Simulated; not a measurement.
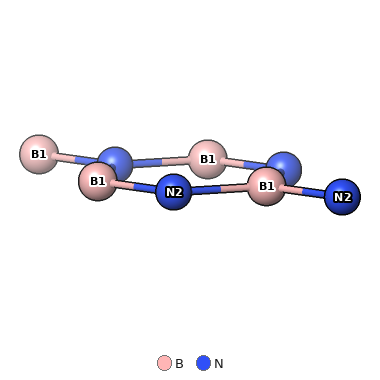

The system is a two-dimensional sheet of BN of the honeycomb type (2 atoms in the cell); the picture shows the reference structure. The lattice constant and the buckling of a sheet are varied, nothing relaxed. First axis: lattice constant a of the sheet (both vectors scaled alike). Second axis: buckling: height of B1 above N2. The scan uses an 8 × 8 grid. Points are written as (first, second). Energies are in meV/atom, from the lowest grid point. Level of theory: DFT PBE+D3(BJ), scalar-relativistic, plane waves, PAW. Settings: cutoff 420 eV, k-mesh 12×12×1, gaussian smearing 0.02 eV, no spin polarisation.

Its coordinates:

```
CELL_PARAMETERS angstrom
2.51400 0.00000 0.00000
-1.25700 2.17719 0.00000
0.00000 0.00000 28.00000
ATOMIC_POSITIONS crystal
B 0.33333 0.66667 0.50000
N 0.66667 0.33333 0.50000
```

Range: lattice constant a of the sheet (both vectors scaled alike) from 2.320 to 2.659 Å; buckling: height of B1 above N2 from 0.000 to 1.000 Å.

### Predict the map.

The lowest grid point is at (2.514 Å, 0.000 Å). It lies on the edge of the map, which is a mirror line here (the flat sheet). The highest grid point, (2.659 Å, 1.000 Å), lies 3279 meV/atom above the lowest.

```csv
"second ↓, first →",2.320,2.368,2.417,2.465,2.514,2.562,2.610,2.659
1.000,3047,3039,3051,3076,3116,3161,3215,3279
0.857,2581,2527,2505,2502,2518,2546,2584,2639
0.714,2055,1951,1882,1846,1833,1846,1882,1941
0.571,1474,1332,1239,1191,1180,1202,1252,1328
0.429,987,830,727,676,667,694,752,839
0.286,660,483,367,308,296,324,386,480
0.143,478,285,157,91,74,101,164,261
0.000,420,220,88,18,0,26,90,188
```

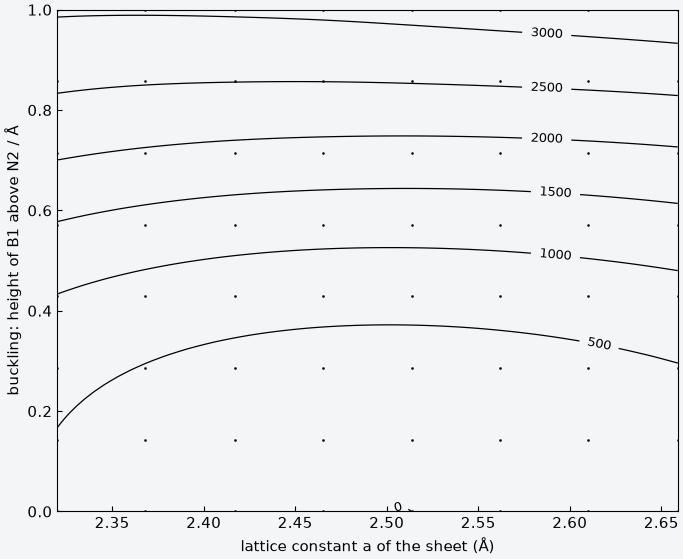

In the figure: contour lines labelled in meV/atom, dots at the grid points. Between grid points the surface is interpolated.

The whole map (64 points run) took 4.2 min on 1 thread of Arm Neoverse V2, on a shared host.

PAW datasets: the set soft_1.
